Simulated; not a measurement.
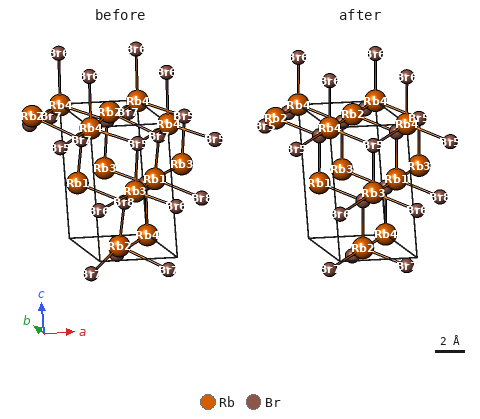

The structure of solid RbBr (a generated structure, set up in P1) (coarse preliminary run) before (left) and after (right) a relaxation, at one scale.

A ball-and-stick model of the cell of the calculation, seen slightly off an axis.

Computed with DFT PBE, scalar-relativistic, plane waves, PAW. (plane-wave cutoff 420 eV; k-point mesh 4 × 2 × 2; occupations gaussian; smearing width 0.1 eV; no spin polarisation; cell and atoms relaxed; force threshold 0.025 eV/Å; at most 60 steps)

Question: What changed between the two?

Answer: Over 5 accepted moves (6 points after the start) the energy falls by 37.9 meV per atom. Largest force component: 0.38 eV/Å at the start, 0.0067 eV/Å at the end. Pressure: 0.43 GPa at the start and −0.01 GPa at the end. At 1 point the geometry stayed and the basis and grid were re-selected for the new cell (energy shift of less than 0.05 meV per atom at most each time). The largest move relative to the cell is that of Br7, 0.34 Å along [−1 1 2]. By element the largest moves are Br 0.34 Å, Rb 0.33 Å. The drawn cell changes as follows: a 5.579 → 5.558 Å (−0.4 %), b 9.268 → 9.455 Å (+2.0 %), c 9.506 → 9.478 Å (−0.3 %), β 89.4° → 89.9°, γ 89.9° → 90.0°; the volume changes by +1.3 %. Near-neighbour distances that change, for instance: Rb2–Br7 3.904 → 3.375 Å, Rb4–Br6 3.704 → 3.374 Å, Rb2–Br8 3.147 → 3.377 Å, Rb1–Br8 3.601 → 3.376 Å. Among the angles between lasting bonds that change: Br7–Rb2–Br8 121.8° → 109.2°, Br7–Rb2–Br7 99.5° → 111.0°, Rb2–Br7–Rb2 99.5° → 111.0°. The space group, which depends on the tolerance, stays P1 (No. 1). Cost: 2.1 min on 1 thread of Arm Neoverse V1, on a shared host, peak memory 0.56 GiB.
